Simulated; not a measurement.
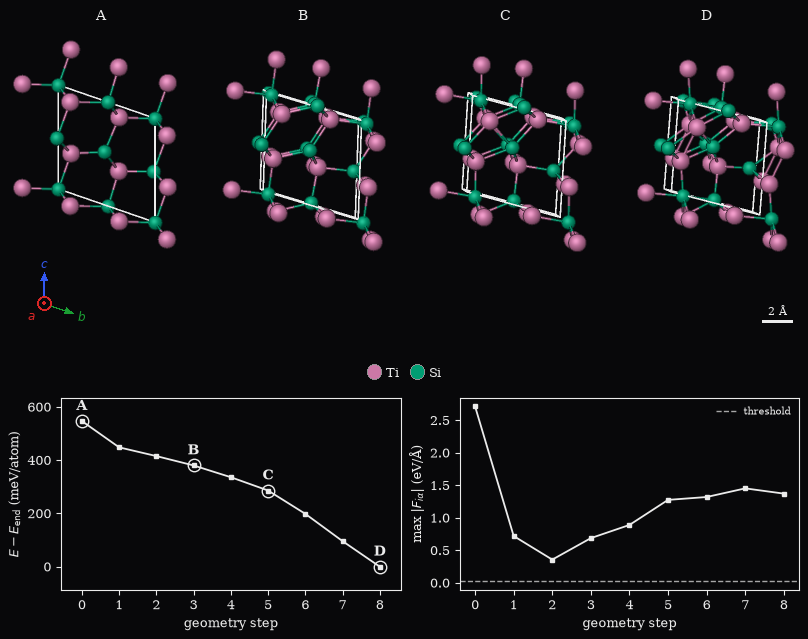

Frames of a relaxation of solid TiSi (a generated structure, set up in P1) (coarse preliminary run), marked on the history of the run. The picture is a ball-and-stick view of the cell of the calculation, seen along the a axis.

These are results of DFT PBE, scalar-relativistic, plane waves, PAW, not measurements. Settings: plane-wave cutoff 420 eV; k-point mesh 6 × 4 × 4; occupations gaussian; smearing width 0.2 eV; no spin polarisation; cell and atoms relaxed; force threshold 0.025 eV/Å; at most 60 steps.

### What happens along the run?

The run was cut off at its time limit before the relaxation converged, so the last structure is only a point on the way. Over 8 geometry steps the energy falls by 547 meV per atom. The largest force component goes from 2.7 to 1.4 eV/Å. Pressure: 0.32 GPa at the start and −1.66 GPa at the end. The atom that moves furthest relative to the cell is a Ti atom (0.96 Å along [−3 2 −3]). By element the largest moves are Ti 0.96 Å, Si 0.86 Å. The volume changes by −21.6 %, with a 4.192 → 4.066 Å (−3.0 %), b 7.017 → 6.303 Å (−10.2 %), c 7.122 → 6.341 Å (−11.0 %), α 109.1° → 100.3°, β 89.3° → 94.7°, γ 91.5° → 76.2°. Some distances before and after: Si–Ti 4.646 → 2.350 Å, Si–Si 4.127 → 2.387 Å, Si–Ti 4.580 → 3.027 Å, Ti–Ti 4.146 → 2.753 Å. New near contacts form, among them: Si–Ti (4.58 → 3.03 Å), Si–Ti (4.65 → 2.35 Å), Ti–Ti (4.15 → 2.75 Å). Among the angles between lasting bonds that change: Ti–Si–Ti 115.5° → 151.8°, Si–Ti–Si 104.2° → 69.9°, Ti–Si–Ti 98.6° → 64.6°. The space group stays P1 (No. 1). From step 0 to 3: a Ti atom moves most (0.50 Å), volume −4.5 %, energy −167 meV per atom. From step 3 to 5: a Ti atom moves most (0.33 Å), volume −4.0 %, energy −94.1 meV per atom. From step 5 to 8: a Si atom moves most (0.43 Å), volume −14.4 %, energy −286 meV per atom.

Run time: the PBE cell relaxation behind this (8 atoms in its input) was stopped at its time limit after 9.6 min of wall time on one thread of AMD EPYC (Zen 3), with a peak memory of 0.61 GiB. Launch command: `dft run input.yaml --threads 1 --pin off --max-ram 2560MiB --backend cpu --events-out ev --progress --plain --runs-dir out`. The host was shared with other jobs. The program was a development build.
